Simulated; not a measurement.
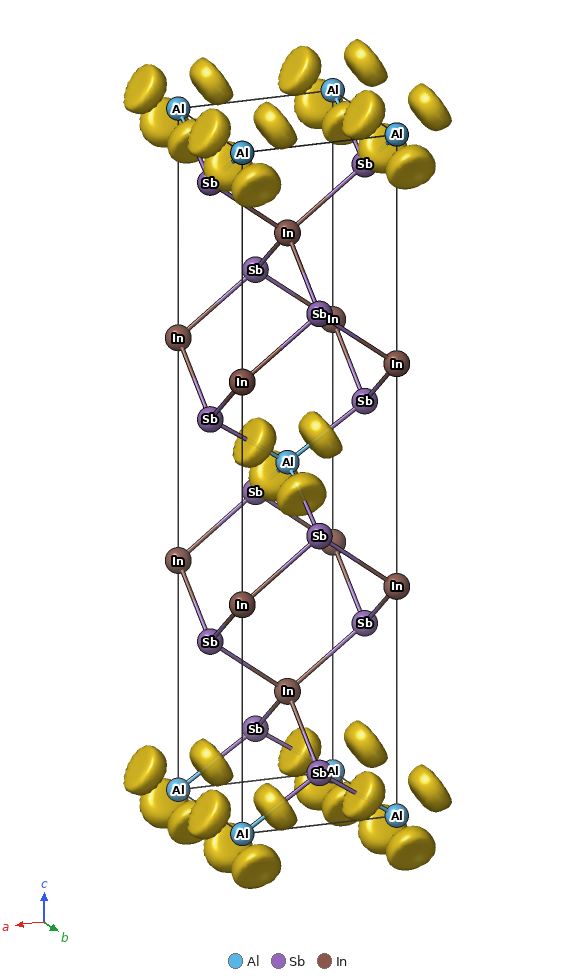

AlIn$_{2}$Sb$_{3}$. Isosurface of the ELF at 0.75 (yellow), seen at an oblique angle. Only the valence region is drawn (cores and ρ < 0.01 e/Å³ removed). Sticks mark near contacts.

Space group I-4m2; started from the ordered alloy on zincblende lattice prototype, which need not be the ambient phase.

Method: DFT, PBE with spin-orbit coupling, plane waves, PAW.

In a PAW calculation such maps are meaningful between the atoms, not at the nuclei.

**Identify the bonds, lone pairs and shells in this picture.**

At this value the surface marks out eight regions between bonded Al–Sb atoms (shared pairs), counted in one cell of 12 atoms. Any copies at cell faces, edges or corners count once.

Values along the shortest contacts:
Al–Sb (2.70 Å): the ELF peaks at about 0.90 between the atoms: a covalent bond. In–Sb (2.82 Å): the ELF peaks at about 0.65 between the atoms.

Time and hardware: the run behind this (6 atoms in its input) took 2.3 min (wall time) on 4 threads of Arm Neoverse V1, with a peak memory of 2.6 GiB. The host was shared, so the time is rough. The program was a development build.
